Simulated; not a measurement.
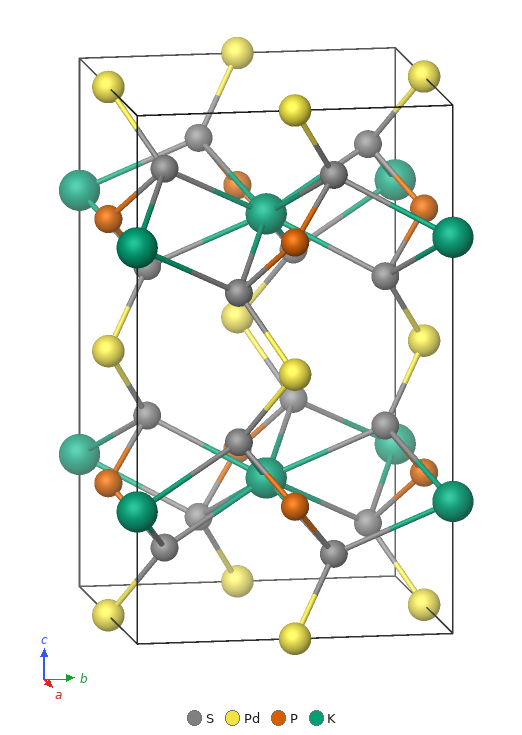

A ball-and-stick picture of a crystal structure, seen slightly off an axis. One conventional unit cell is framed, with atoms on its boundary repeated. Cell: a = 7.55 Å, b = 7.55 Å, c = 12.64 Å, α = 90.00°, β = 90.00°, γ = 90.00°.

About the cell: it is a generated cell, made by putting these elements into a known structure type (the compound may or may not exist in this form), and it is unrelaxed. It was run through an electronic-structure code as a DFT input.

> Summary of the structure:

The solid is KPPdS$_{4}$. Space group I4/mcm (No. 140), lattice body-centred tetragonal. There are 28 atoms in the cell: 4 K, 4 P, 4 Pd, 16 S. The S atoms are each bonded to two K, one P and one Pd (about 3.2 Å to K, 2.1 Å to P, 2.4 Å to Pd). The neighbours of Pd are four S in a distorted square planar arrangement at about 2.4 Å. Each P has four S in a distorted tetrahedral arrangement at about 2.1 Å. Each K has eight S at about 3.2 Å. With all bonds counted the structure is a three-dimensional framework. Leaving out the bonds to K, what remains is PPdS4 chains along [001].

Method used: DFT, PAW plane waves, r2SCAN. It ran with a basis cut at 500 eV, k-points about 0.25 Å⁻¹ apart, cold smearing of 0.13 eV, no spin polarisation.

> Does it come out as a metal, or with a gap?

A semiconductor at this level, with a gap of 1.24 eV on the k-mesh.

> List the Bader charges.

K +0.82 e; P +1.15 e; Pd +0.41 e; S -0.60 e.

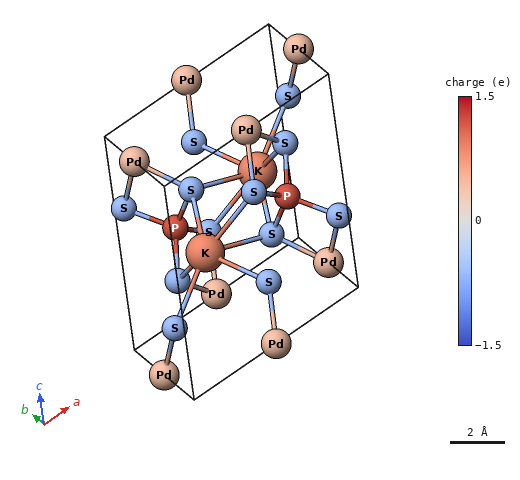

The atoms coloured by those charges. The run's cell of 14 atoms is drawn, so axes and origin can differ from the first picture.

> Does the calculation find this structure at rest?

No. The largest force is 1.23 eV/Å, on S. The pressure is -2.8 GPa, so the cell would contract. The stress isn't hydrostatic: its largest component is 5.2 GPa in size.

Time and hardware: the run behind this (14 atoms in its input) took 3.6 min of wall time on one thread of Arm Neoverse V2. Launch command: `dft run input.yaml --threads 1 --pin off --max-ram 2560MiB --backend cpu --events-out ev --progress --plain --runs-dir out`. The host was shared, and the program was a development build.
